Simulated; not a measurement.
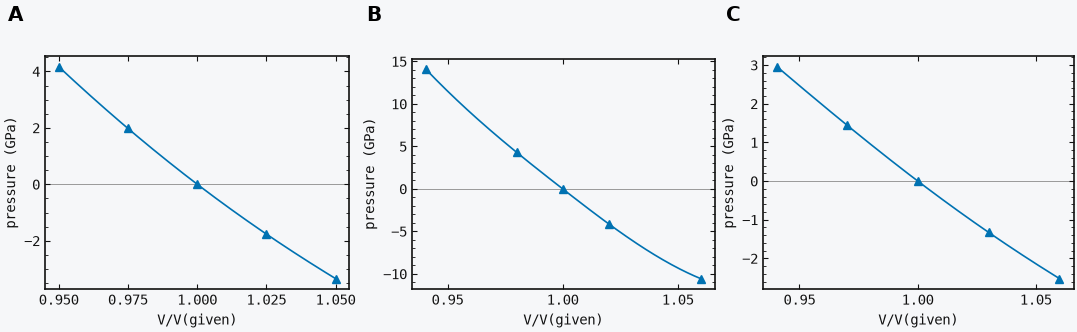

Each panel shows the pressure against V/V(given) for one of these solids: Fe, Fm-3m (No. 225), 10.6 Å³/atom; MnAs, Fm-3m (No. 225), 17.2 Å³/atom; MnSe, F-43m (No. 216), 26.1 Å³/atom.

Method: periodic Kohn-Sham DFT of a crystal at fixed atoms, scaled to the stated factor times the given cell; pressure positive in compression. Level: PBE, collinear spin. The state reached is ferromagnetic.

> Which panel belongs to which solid?

A is MnAs (pressure from −3.341 GPa to 4.166 GPa); B is Fe (pressure from −10.6 GPa to 14.1 GPa); C is MnSe (pressure from −2.522 GPa to 2.957 GPa).

For Fe, limits of the calculation: the moment on Fe can depend on the start.

For MnAs, limits of the calculation: the moment on Mn can depend on the start.

For MnSe, limits of the calculation: small gap, it may come from the mesh; the moment on Mn can depend on the start.

Time and hardware: 15 timed runs behind this needed 7.4 to 34 s of wall time each (median 15 s), on one thread of Intel Xeon Platinum 8488C (Sapphire Rapids), where recorded. Some hosts were shared, and the program was a development build.
